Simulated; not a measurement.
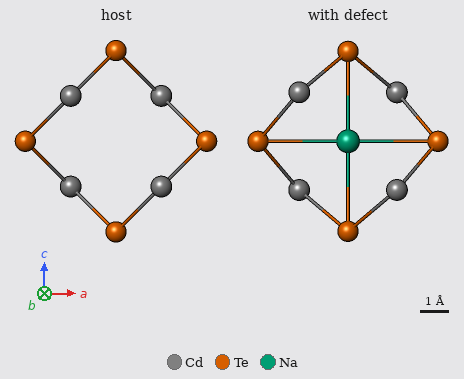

Left: perfect CdTe. Right: the same region with one point defect, after relaxing the atoms in a supercell of 64 sites. A ball-and-stick model of the atoms within 4.6 Å of one point, in a slice 5.0 Å thick across the line of sight, seen along the b axis.

Computed with DFT, PBEsol, PAW, plane waves. (plane-wave cutoff 420 eV; k-point mesh 1 × 1 × 1; mesh shifted by (0.25, 0.25, 0.25); no spin polarisation) Fermi-Dirac smearing of 0.01 eV. A uniform background neutralises the charged cell. The axes drawn are those of the host's conventional cell.

**What kind of defect was made?**

An extra sodium atom is put between the host's atoms (an interstitial).

The charge state of the cell is +1.

**What does the relaxation do around it?**

The Na atom starts with 4 Cd at 2.81 Å, 6 Te at 3.24 to 3.25 Å around its place and ends with 4 Cd at 3.02 to 3.03 Å, 6 Te at 3.22 Å. Of the host's atoms, a cadmium atom moves furthest from its site, by 0.23 Å.

Limits of the set-up: the cell is charged, on a uniform background, and energies carry no finite-size correction.

Time and hardware: the PBEsol relaxation behind this (65 atoms in its input) took 13 s of wall time on one NVIDIA GB300 GPU, with 8 threads of Arm Neoverse V2. Launch command: `dft run in.yaml --threads 8 --pin off --max-ram 118750MiB --runs-dir r --events-out ev --progress --plain --backend cuda --devices 0,`. The machine was shared, and the program was a development build.
